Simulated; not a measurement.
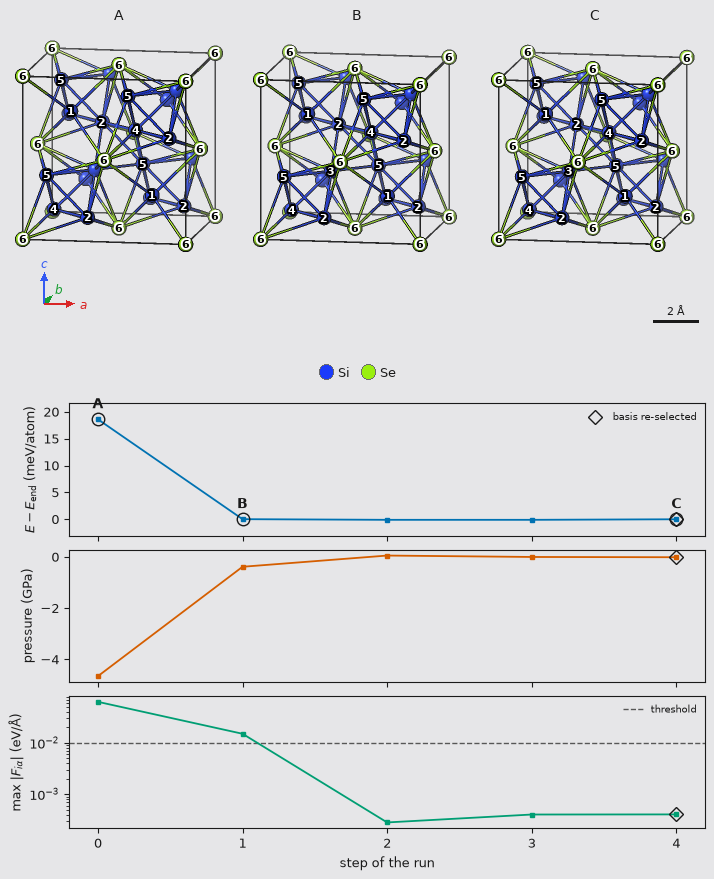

Frames of a relaxation of solid Si$_{5}$Se (a generated structure, set up in F-43m), marked on the history of the run. The picture is a ball-and-stick view of the conventional cell (4 times the calculation's cell), seen slightly off an axis. Lengths and directions refer to the drawn axes.

Level of theory: DFT PBE, scalar-relativistic, plane waves, PAW. Settings: plane-wave cutoff 420 eV; k-point mesh 10 × 10 × 10; occupations gaussian; smearing width 0.1 eV; no spin polarisation; cell and atoms relaxed; force threshold 0.01 eV/Å; at most 80 steps.

What happens along the run?

Answer. The energy falls by 18.6 meV per atom in 3 accepted moves (4 points after the start). The largest force component goes from 0.063 to 0.0004 eV/Å. Pressure: −4.65 GPa at the start and −0.01 GPa at the end. The SCF was repeated once at an unchanged geometry on a basis and grid sized afresh for the cell, which shifted the energy by 0.1 meV per atom at most. The largest moves relative to the cell, 0.009 Å, are those of Si2, Si3, Si4 and Si5. Si4 goes along [1 −1 1]. Se stays in place. The drawn cell changes as follows: a = b = c 7.503 → 7.331 Å (−2.3 %); the volume changes by −6.7 %. Among the contacts that change: Si2–Si3 2.668 → 2.593 Å, Si1–Se6 3.249 → 3.174 Å, Si2–Se6 3.112 → 3.039 Å, Si2–Si3 (another image) 2.637 → 2.591 Å. The space group stays F-43m (No. 216). Energy changes below include the shifts from bases selected anew. From step 0 to 1: volume −6.2 %, energy −18.6 meV per atom. From step 1 to 4: volume −0.5 %, energy 0.0 meV per atom.

```csv
step,"E − E(0), meV/atom","largest force component, eV/Å","pressure, GPa","volume, Å³/atom",note
0,0.00,0.0632,-4.65,17.596,
1,-18.60,0.0150,-0.38,16.498,
2,-18.72,0.0003,0.05,16.405,
3,-18.72,0.0004,0.00,16.417,
4,-18.61,0.0004,-0.01,16.417,"same geometry, new basis"
```

A run of the PBE cell relaxation behind this (6 atoms in its input) needed 63 s of wall time on one thread of Arm Neoverse V2, with a peak memory of 0.39 GiB. The command was `dft run input.yaml --threads 1 --pin off --max-ram 2560MiB --backend cpu --events-out ev --progress --plain --runs-dir out`. The host was shared with other jobs. The program was a development build.
